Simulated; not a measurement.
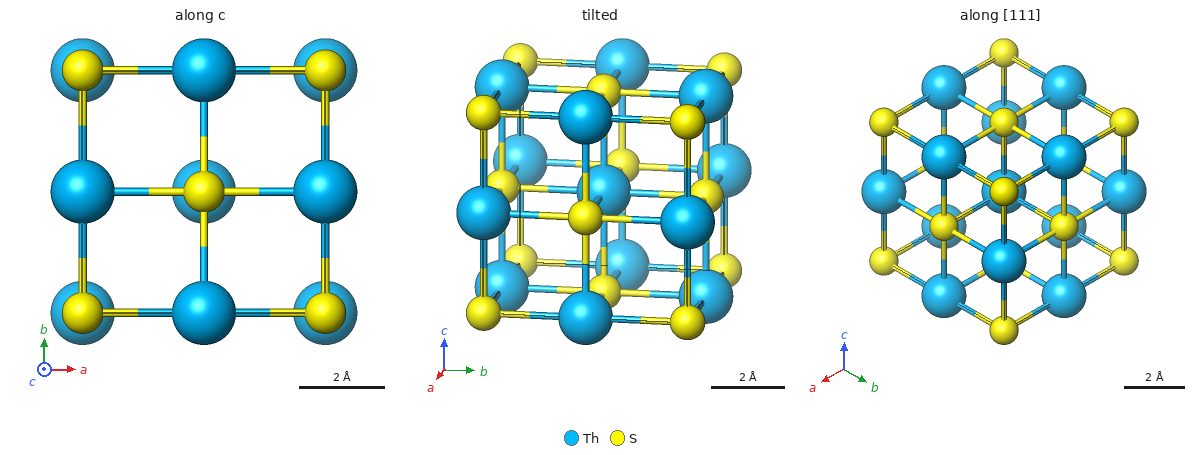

Shown here is a ball-and-stick view of the crystal, taken along the c axis, slightly off an axis and along [111]. Lines trace the edges of the conventional unit cell.

Question: What ratio of elements does the structure have?

Answer: ThS. The cell holds 4 Th, 4 S, counting shared atoms by their share.

Question: Which space group does it belong to?

Answer: Fm-3m (No. 225), with Th on 4b and S on 4a.

Question: In how many dimensions do the bonds extend?

Answer: The bonds build a three-dimensional framework.

It derives from a structure type known for this compound. Earlier steps of the study may have refined or changed the cell and positions. It was the input of a calculation with the program.

A run of the PBE single point behind this (2 atoms in its input) took 0.56 s of wall time on 2 threads (processor not recorded). The program was a development build.
